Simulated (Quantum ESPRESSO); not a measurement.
## Collinear magnetic orders of CoO with Quantum ESPRESSO

A self-consistent run ends on one state, which hangs on the start. Several orders of CoO are started in Quantum ESPRESSO and their energies compared.

Program: Quantum ESPRESSO 7.5. Level of theory: LDA; plane waves with GBRV 1.5 LDA potentials, no spin-orbit coupling. Results are calculated unless marked as measured.

## Step 1: The structure

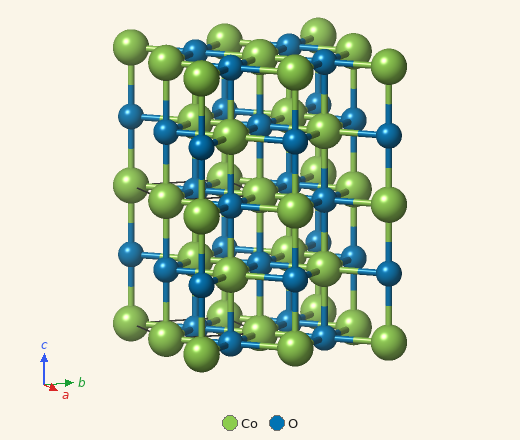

The starting structure, seen slightly off an axis (cobalt green, oxygen blue). 2×2×2 cells are drawn. This picture shows the conventional cell, with its axes. Some periodic images of atoms are drawn too.

The cell comes from the Crystallography Open Database.

## Step 2: Run 1 (ferro +)

The signs are those of the starting moments on the seeded atoms, the atoms that are given a moment.

File pw.in:

```
&CONTROL
  calculation = 'scf'
  prefix = 'pwscf'
  outdir = './tmp'
  pseudo_dir = './pseudo'
  disk_io = 'nowf'
/
&SYSTEM
  ibrav = 0
  nat = 2
  ntyp = 2
  ecutwfc = 40
  ecutrho = 280
  nbnd = 20
  occupations = 'smearing'
  smearing = 'fd'
  degauss = 0.00367493
  nspin = 2
  starting_magnetization(1) = 0.1765
  starting_magnetization(2) = 0
/
&ELECTRONS
  conv_thr = 4d-09
  electron_maxstep = 150
  mixing_beta = 0.3
/
ATOMIC_SPECIES
Co     58.9332 co_lda_v1.2.uspp.F.UPF
O      15.9990 o_lda_v1.2.uspp.F.UPF
CELL_PARAMETERS angstrom
  -1.5080000000    1.5080000000    2.1072475377
   1.5080000000   -1.5080000000    2.1072475377
   1.5080000000    1.5080000000   -2.1072475377
ATOMIC_POSITIONS crystal
Co      0.0000000000    0.0000000000    0.0000000000
O       0.5000000000    0.5000000000    0.0000000000
K_POINTS automatic
10 10 10 0 0 0
```

Started as:

```console
> OMP_NUM_THREADS=1 mpirun -n 4 pw.x -nk 4 -in pw.in > pw.out
```

The program printed:

```text
Program PWSCF v.7.5 starts

     Message from routine setup:
     using ibrav=0 with symmetry is DISCOURAGED, use correct ibrav instead

     K-points division:     npool     =       4
     Subspace diagonalization in iterative solution of the eigenvalue problem:

     G-vector sticks info
     --------------------
     sticks:   dense  smooth     PW     G-vecs:    dense   smooth      PW
     Sum         713     413    169                10193     4429    1163

     Using Slab Decomposition

     bravais-lattice index     =            0
     lattice parameter (alat)  =       5.6656  a.u.
     unit-cell volume          =     129.3525 (a.u.)^3
     number of atoms/cell      =            2
     number of atomic types    =            2
     number of electrons       =        23.00
     number of Kohn-Sham states=           20
     kinetic-energy cutoff     =      40.0000  Ry
     charge density cutoff     =     280.0000  Ry
     scf convergence threshold =      4.0E-09
     mixing beta               =       0.3000
     number of iterations used =            8  plain     mixing
     Exchange-correlation= SLA  PZ   NOGX NOGC
                           (   1   1   0   0   0   0   0)

     celldm(1)=   5.665593  celldm(2)=   0.000000  celldm(3)=   0.000000
     celldm(4)=   0.000000  celldm(5)=   0.000000  celldm(6)=   0.000000

     crystal axes: (cart. coord. in units of alat)
               a(1) = (  -0.502985   0.502985   0.702860 )
               a(2) = (   0.502985  -0.502985   0.702860 )
               a(3) = (   0.502985   0.502985  -0.702860 )

     reciprocal axes: (cart. coord. in units 2 pi/alat)
               b(1) = (  0.000000  0.994066  0.711379 )
               b(2) = (  0.994066  0.000000  0.711379 )
               b(3) = (  0.994066  0.994066  0.000000 )

     PseudoPot. # 1 for Co read from file:
     co_lda_v1.2.uspp.F.UPF
     Pseudo is Ultrasoft + core correction, Zval = 17.0
     Generated by new atomic code, or converted to UPF format
     Using radial grid of  863 points,  6 beta functions with:
                l(1) =   0
                l(2) =   0
                l(3) =   1
                l(4) =   1
                l(5) =   2
                l(6) =   2
     Q(r) pseudized with  8 coefficients,  rinner =    1.200   1.200   1.200
                                                       1.200   1.200

     PseudoPot. # 2 for O  read from file:
     o_lda_v1.2.uspp.F.UPF
     Pseudo is Ultrasoft + core correction, Zval =  6.0
     Generated by new atomic code, or converted to UPF format
     Using radial grid of  737 points,  5 beta functions with:
                l(1) =   0
                l(2) =   0
                l(3) =   1
                l(4) =   1
                l(5) =   2
     Q(r) pseudized with  8 coefficients,  rinner =    0.900   0.900   0.900
                                                       0.900   0.900

     atomic species   valence    mass     pseudopotential
     Co               17.00    58.93320     Co( 1.00)
     O                 6.00    15.99900     O ( 1.00)

     Starting magnetic structure
     atomic species   magnetization
     Co              0.176
     O               0.000

     16 Sym. Ops., with inversion, found

   Cartesian axes

     site n.     atom                  positions (alat units)
         1        Co     tau(   1) = (   0.0000000   0.0000000   0.0000000  )
         2        O      tau(   2) = (   0.0000000   0.0000000   0.7028603  )

     number of k points=   102  Fermi-Dirac smearing, width (Ry)=  0.0037

     Number of k-points >= 100: set verbosity='high' to print them.

     Dense  grid:    10193 G-vectors     FFT dimensions: (  32,  32,  32)

     Smooth grid:     4429 G-vectors     FFT dimensions: (  24,  24,  24)

     Check: negative core charge=   -0.000039
     Generating pointlists ...
     new r_m :   0.2899 (alat units)  1.6426 (a.u.) for type    1
     new r_m :   0.2899 (alat units)  1.6426 (a.u.) for type    2

     Initial potential from superposition of free atoms

     starting charge      22.0000, renormalised to      23.0000
     Starting wfcs are   17 randomized atomic wfcs +    3 random wfcs

     Self-consistent Calculation

     iteration #  1     ecut=    40.00 Ry     beta= 0.30
     Davidson diagonalization with overlap
     ethr =  1.00E-02,  avg # of iterations =  5.0

     total energy              =    -328.27905036 Ry
     estimated scf accuracy    <       7.09392987 Ry

     total magnetization       =     2.96 Bohr mag/cell
     absolute magnetization    =     3.02 Bohr mag/cell

     iteration #  2     ecut=    40.00 Ry     beta= 0.30
     Davidson diagonalization with overlap
     ethr =  1.00E-02,  avg # of iterations =  2.0

     total energy              =    -329.41920711 Ry
     estimated scf accuracy    <       8.56709039 Ry

     total magnetization       =     0.35 Bohr mag/cell
     absolute magnetization    =     0.41 Bohr mag/cell

     iteration #  3     ecut=    40.00 Ry     beta= 0.30
     Davidson diagonalization with overlap
     ethr =  1.00E-02,  avg # of iterations =  1.5

     total energy              =    -330.54058780 Ry
     estimated scf accuracy    <       0.19254320 Ry

     total magnetization       =     3.00 Bohr mag/cell
     absolute magnetization    =     3.01 Bohr mag/cell

     [... further iterations left out ...]

     iteration # 11     ecut=    40.00 Ry     beta= 0.30
     Davidson diagonalization with overlap
     ethr =  7.04E-08,  avg # of iterations =  1.1

     total energy              =    -330.54598737 Ry
     estimated scf accuracy    <       0.00000733 Ry

     total magnetization       =     2.94 Bohr mag/cell
     absolute magnetization    =     2.95 Bohr mag/cell

     iteration # 12     ecut=    40.00 Ry     beta= 0.30
     Davidson diagonalization with overlap
     ethr =  3.19E-08,  avg # of iterations =  1.0

     total energy              =    -330.54598785 Ry
     estimated scf accuracy    <       0.00000063 Ry

     total magnetization       =     2.94 Bohr mag/cell
     absolute magnetization    =     2.95 Bohr mag/cell

     iteration # 13     ecut=    40.00 Ry     beta= 0.30
     Davidson diagonalization with overlap
     ethr =  2.76E-09,  avg # of iterations =  1.0

     total energy              =    -330.54598784 Ry
     estimated scf accuracy    <       0.00000021 Ry

     total magnetization       =     2.94 Bohr mag/cell
     absolute magnetization    =     2.95 Bohr mag/cell

     iteration # 14     ecut=    40.00 Ry     beta= 0.30
     Davidson diagonalization with overlap
     ethr =  8.98E-10,  avg # of iterations =  1.2

     Magnetic moment per site  (integrated on atomic sphere of radius R)
     atom   1 (R=0.290)  charge= 14.5734  magn=  2.4711
     atom   2 (R=0.290)  charge=  5.6773  magn=  0.3554

     End of self-consistent calculation

     Number of k-points >= 100: set verbosity='high' to print the bands.

     the Fermi energy is    13.6669 ev

!    total energy              =    -330.54598786 Ry
     estimated scf accuracy    <          2.0E-09 Ry
     smearing contrib. (-TS)   =      -0.00226620 Ry
     internal energy E=F+TS    =    -330.54372166 Ry

     The total energy is F=E-TS. E is the sum of the following terms:
     one-electron contribution =    -181.98192877 Ry
     hartree contribution      =     104.14202531 Ry
     xc contribution           =     -39.41138226 Ry
     ewald contribution        =    -213.29243594 Ry

     total magnetization       =     2.94 Bohr mag/cell
     absolute magnetization    =     2.96 Bohr mag/cell

     convergence has been achieved in  14 iterations

=------------------------------------------------------------------------------=
   JOB DONE.
=------------------------------------------------------------------------------=
```

The job ended after 14 s (4 MPI ranks of Arm Neoverse V1, shared host; peak memory 0.26 GiB; 56 s of CPU time).

Spin moment in the atom's sphere by atom:

```csv
atom,spin moment in the atom's sphere (μB)
Co1,2.47
O2,0.36
```

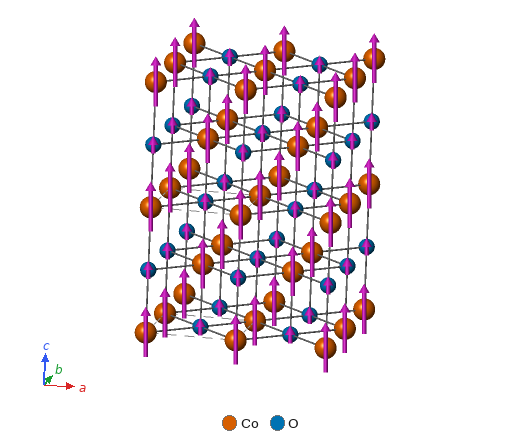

Spin moment in the atom's sphere as arrows, the longest 2.47 μB. Up and down stand for the sign. Arrows give size and sign along the axis of quantisation, drawn up and down the page. Each arrow also spans its atom, so small moments look longer than they are. 2×2×2 conventional cells are drawn. Some periodic images of atoms are drawn too.

This step gave:

| Item | Value |
| --- | --- |
| smearing term TS | 0.03083 eV |
| magnetization | 2.938 μB |
| absolute magnetization | 2.955 μB |
| final state | ferromagnetic |

## Step 3: Run 2 (antiferro q=(1/2,1/2,1/2) +−)

The cell is doubled to 4 atoms to hold this order. The wavevector q is in fractions of the reciprocal vectors of the crystal's primitive cell, as the cells of these inputs are built from it; moments change sign between cells as cos(2π q·R).

File pw.in:

```
&CONTROL
  calculation = 'scf'
  prefix = 'pwscf'
  outdir = './tmp'
  pseudo_dir = './pseudo'
  disk_io = 'nowf'
/
&SYSTEM
  ibrav = 0
  nat = 4
  ntyp = 3
  ecutwfc = 40
  ecutrho = 280
  nbnd = 32
  occupations = 'smearing'
  smearing = 'fd'
  degauss = 0.00367493
  nspin = 2
  starting_magnetization(1) = 0.1765
  starting_magnetization(2) = -0.1765
  starting_magnetization(3) = 0
/
&ELECTRONS
  conv_thr = 8d-09
  electron_maxstep = 150
  mixing_beta = 0.3
/
ATOMIC_SPECIES
Co1    58.9332 co_lda_v1.2.uspp.F.UPF
Co2    58.9332 co_lda_v1.2.uspp.F.UPF
O      15.9990 o_lda_v1.2.uspp.F.UPF
CELL_PARAMETERS angstrom
  -3.0160000000    3.0160000000    4.2144950754
   0.0000000000    0.0000000000    4.2144950754
   0.0000000000    3.0160000000    0.0000000000
ATOMIC_POSITIONS crystal
Co1     0.0000000000    0.0000000000    0.0000000000
Co2     0.5000000000    0.0000000000    0.0000000000
O       0.0000000000    0.5000000000    0.0000000000
O       0.5000000000    0.5000000000    0.0000000000
K_POINTS automatic
5 10 10 0 0 0
```

The program printed:

```text
[banner, memory and clock lines left out]
Program PWSCF v.7.5 starts

     Message from routine setup:
     using ibrav=0 with symmetry is DISCOURAGED, use correct ibrav instead

     bravais-lattice index     =            0
     lattice parameter (alat)  =      11.3312  a.u.
     unit-cell volume          =     258.7050 (a.u.)^3
     number of atoms/cell      =            4
     number of atomic types    =            3
     number of electrons       =        46.00
     number of Kohn-Sham states=           32
     kinetic-energy cutoff     =      40.0000  Ry
     charge density cutoff     =     280.0000  Ry
     scf convergence threshold =      8.0E-09
     mixing beta               =       0.3000
     number of iterations used =            8  plain     mixing
     Exchange-correlation= SLA  PZ   NOGX NOGC
                           (   1   1   0   0   0   0   0)

     celldm(1)=  11.331186  celldm(2)=   0.000000  celldm(3)=   0.000000
     celldm(4)=   0.000000  celldm(5)=   0.000000  celldm(6)=   0.000000

     crystal axes: (cart. coord. in units of alat)
               a(1) = (  -0.502985   0.502985   0.702860 )
               a(2) = (   0.000000   0.000000   0.702860 )
               a(3) = (   0.000000   0.502985   0.000000 )

     reciprocal axes: (cart. coord. in units 2 pi/alat)
               b(1) = ( -1.988132  0.000000  0.000000 )
               b(2) = (  1.988132 -0.000000  1.422758 )
               b(3) = (  1.988132  1.988132 -0.000000 )

     PseudoPot. # 1 for Co read from file:
     co_lda_v1.2.uspp.F.UPF
     Pseudo is Ultrasoft + core correction, Zval = 17.0

     PseudoPot. # 2 for Co read from file:
     co_lda_v1.2.uspp.F.UPF
     Pseudo is Ultrasoft + core correction, Zval = 17.0

     PseudoPot. # 3 for O  read from file:
     o_lda_v1.2.uspp.F.UPF
     Pseudo is Ultrasoft + core correction, Zval =  6.0

     atomic species   valence    mass     pseudopotential
     Co1              17.00    58.93320     Co( 1.00)
     Co2              17.00    58.93320     Co( 1.00)
     O                 6.00    15.99900     O ( 1.00)

     Starting magnetic structure
     atomic species   magnetization
     Co1             0.176
     Co2            -0.176
     O               0.000

     16 Sym. Ops., with inversion, found

   Cartesian axes

     site n.     atom                  positions (alat units)
         1        Co1    tau(   1) = (   0.0000000   0.0000000   0.0000000  )
         2        Co2    tau(   2) = (  -0.2514924   0.2514924   0.3514302  )
         3        O      tau(   3) = (   0.0000000   0.0000000   0.3514302  )
         4        O      tau(   4) = (  -0.2514924   0.2514924   0.7028603  )

     number of k points=    63  Fermi-Dirac smearing, width (Ry)=  0.0037
                       cart. coord. in units 2pi/alat
        k(    1) = (   0.0000000   0.0000000   0.0000000), wk =   0.0020000
        k(    2) = (   0.1988132   0.1988132   0.0000000), wk =   0.0080000
        k(    3) = (   0.3976264   0.3976264   0.0000000), wk =   0.0080000
        k(    4) = (   0.5964395   0.5964395   0.0000000), wk =   0.0080000
        k(    5) = (   0.7952527   0.7952527   0.0000000), wk =   0.0080000
        [... 58 further k-points ...]

     Dense  grid:    20407 G-vectors     FFT dimensions: (  64,  45,  32)

     Smooth grid:     8861 G-vectors     FFT dimensions: (  45,  36,  24)

     Check: negative core charge=   -0.000039
     Generating pointlists ...
     new r_m :   0.1450 (alat units)  1.6426 (a.u.) for type    1
     new r_m :   0.1450 (alat units)  1.6426 (a.u.) for type    2
     new r_m :   0.1450 (alat units)  1.6426 (a.u.) for type    3

     Initial potential from superposition of free atoms

     starting charge      44.0000, renormalised to      46.0000
     Starting wfcs are   34 randomized atomic wfcs

     Self-consistent Calculation

     iteration #  1     ecut=    40.00 Ry     beta= 0.30
     Davidson diagonalization with overlap
     ethr =  1.00E-02,  avg # of iterations =  2.9

     total energy              =    -656.65222187 Ry
     estimated scf accuracy    <      13.87085217 Ry

     total magnetization       =    -0.00 Bohr mag/cell
     absolute magnetization    =     5.74 Bohr mag/cell

     iteration #  2     ecut=    40.00 Ry     beta= 0.30
     Davidson diagonalization with overlap
     ethr =  1.00E-02,  avg # of iterations =  2.7

     total energy              =    -658.91996389 Ry
     estimated scf accuracy    <      16.46338493 Ry

     total magnetization       =    -0.00 Bohr mag/cell
     absolute magnetization    =     0.81 Bohr mag/cell

     [... further iterations left out ...]

     iteration # 15     ecut=    40.00 Ry     beta= 0.30
     Davidson diagonalization with overlap
     ethr =  2.40E-10,  avg # of iterations =  1.3

     total energy              =    -661.07407798 Ry
     estimated scf accuracy    <       0.00000004 Ry

     total magnetization       =     0.00 Bohr mag/cell
     absolute magnetization    =     4.86 Bohr mag/cell

     iteration # 16     ecut=    40.00 Ry     beta= 0.30
     Davidson diagonalization with overlap
     ethr =  9.62E-11,  avg # of iterations =  2.0

     Magnetic moment per site  (integrated on atomic sphere of radius R)
     atom   1 (R=0.145)  charge= 14.5910  magn=  2.2060
     atom   2 (R=0.145)  charge= 14.5910  magn= -2.2061
     atom   3 (R=0.145)  charge=  5.6627  magn= -0.0997
     atom   4 (R=0.145)  charge=  5.6627  magn=  0.0997

     End of self-consistent calculation

     Number of k-points >= 100: set verbosity='high' to print the bands.

     the Fermi energy is    13.6062 ev

!    total energy              =    -661.07407799 Ry
     estimated scf accuracy    <          7.4E-09 Ry
     smearing contrib. (-TS)   =      -0.00572223 Ry
     internal energy E=F+TS    =    -661.06835576 Ry

     The total energy is F=E-TS. E is the sum of the following terms:
     one-electron contribution =    -364.20936114 Ry
     hartree contribution      =     208.50098442 Ry
     xc contribution           =     -78.77510717 Ry
     ewald contribution        =    -426.58487188 Ry

     total magnetization       =    -0.00 Bohr mag/cell
     absolute magnetization    =     4.85 Bohr mag/cell

     convergence has been achieved in  16 iterations
```

Elapsed: 43 s, on 4 MPI ranks; peak memory 0.38 GiB; 2.8 min of CPU time.

Spin moment in the atom's sphere by atom:

```csv
atom,spin moment in the atom's sphere (μB)
Co1,2.21
Co2,-2.21
O3,-0.10
O4,0.10
```

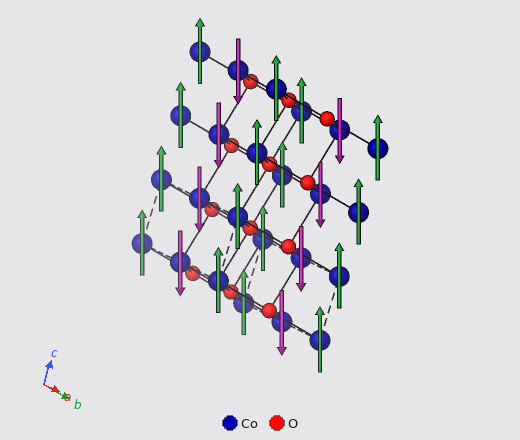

Spin moment in the atom's sphere as arrows, the longest 2.21 μB. Up and down stand for the sign. Arrows give size and sign along the axis of quantisation, drawn up and down the page. The two directions have two colours. 1×1×3 cells are drawn. Some periodic images of atoms are drawn too.

Numbers from this step:

```yaml
smearing_term_ts: 0.07785 eV
magnetization: 0 μB
absolute_magnetization: 4.855 μB
final_state: antiferromagnetic
```

(Part 1 of 2 ends here.)

[Logs and program files are shortened in this print: banners, set-up blocks, solver, clock and traceback lines can be left out without a mark of their own.]

[Logs are printed without paths, hosts, clocks, repeated set-up lines and the standing remarks that a program may print on its own settings, such as how far it seeks lower states.]

[Hosts, paths, dates, database ids (printed as entryN), source tags and the programs' standing remarks are cut or masked in the printed files.]

[Where a cell is said to come from a database of computed structures, the database is the Materials Project.]
